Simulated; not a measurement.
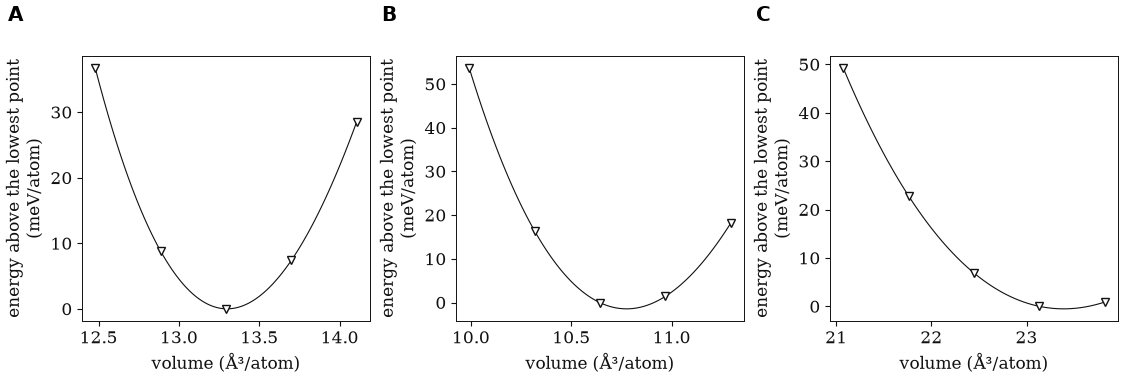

Each panel shows the energy above the lowest point against volume for one of these solids: CeO₂, Fm-3m (No. 225); HfO₂, Fm-3m (No. 225); YbS, Fm-3m (No. 225).

How it was computed, with a development build: equation of state of a cubic crystal from periodic Kohn-Sham density functional theory without spin, third-order Birch-Murnaghan fit to the free energies; pressure corrected for the finite basis. Level: HSE06.

Match the panels to the solids.

A is CeO₂ (energy above the lowest point from 0.0 meV/atom to 36.7 meV/atom, V0 13.3 Å³/atom, B0 208 GPa); B is HfO₂ (energy above the lowest point from 0.0 meV/atom to 53.7 meV/atom, V0 10.78 Å³/atom, B0 272 GPa); C is YbS (energy above the lowest point from 0.0 meV/atom to 49.3 meV/atom, V0 23.39 Å³/atom, B0 58.3 GPa).

For CeO₂, limits of the calculation: modest k-mesh, values are not fully converged in k; pseudopotentials made with PBE, not this functional.

For HfO₂, limits of the calculation: cubic model structure, not the ambient form.

For YbS, limits of the calculation: modest k-mesh, values are not fully converged in k.
